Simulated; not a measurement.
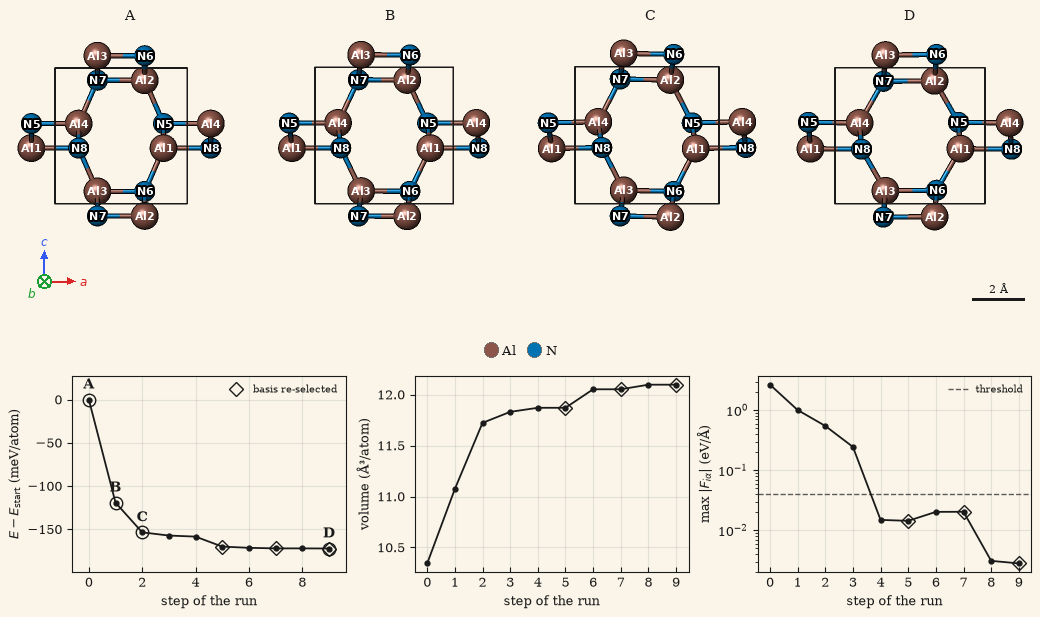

Frames of a relaxation of a crystal of AlN (a generated structure, set up in Pnma) (coarse preliminary run), marked on the history of the run. The picture is a ball-and-stick view of the cell of the calculation, seen along the b axis.

Level of theory: DFT PBE, scalar-relativistic, plane waves, PAW. Settings: plane-wave cutoff 420 eV; k-point mesh 4 × 6 × 4; occupations gaussian; smearing width 0.1 eV; no spin polarisation; cell and atoms relaxed; force threshold 0.04 eV/Å; at most 70 steps.

Question: What happens along the run?

Answer: The energy falls by 172 meV per atom in 6 accepted moves (9 points after the start). Largest force component: 2.7 eV/Å at the start, 0.0028 eV/Å at the end. Pressure: 29.01 GPa at the start and 0.00 GPa at the end. At 3 points the geometry stayed and the basis and grid were re-selected for the new cell (energy shift of 11.5 meV per atom at most each time). The largest moves relative to the cell, 0.090 Å, are those of Al1, Al2, Al3 and Al4. Al4 goes along [−3 0 1]. By element the largest moves are Al 0.090 Å, N 0.046 Å. The drawn cell changes as follows: a 5.091 → 5.778 Å (+13.5 %), b 3.110 → 3.202 Å (+3.0 %), c 5.227 → 5.230 Å (+0.1 %); the volume changes by +17.0 %. Among the contacts that change: Al1–N8 1.822 → 1.972 Å, Al1–N5 1.820 → 1.897 Å, Al1–N6 1.818 → 1.845 Å. Bond angles that change, for instance: Al2–N5–Al4 113.5° → 120.4°, N6–Al1–N8 113.5° → 119.2°, N5–Al1–N8 90.0° → 92.7°. The space group stays Pnma (No. 62). Cost: 57 s on 1 thread of Arm Neoverse V1, on a shared host, peak memory 0.37 GiB. Energy changes below include the shifts from bases selected anew. From step 0 to 1: Al atoms move most (0.07 Å), volume +7.1 %, energy −119 meV per atom. From step 1 to 2: Al atoms move most (0.03 Å), volume +5.9 %, energy −34.4 meV per atom. From step 2 to 9: N atoms move most (0.07 Å), volume +3.2 %, energy −18.7 meV per atom.
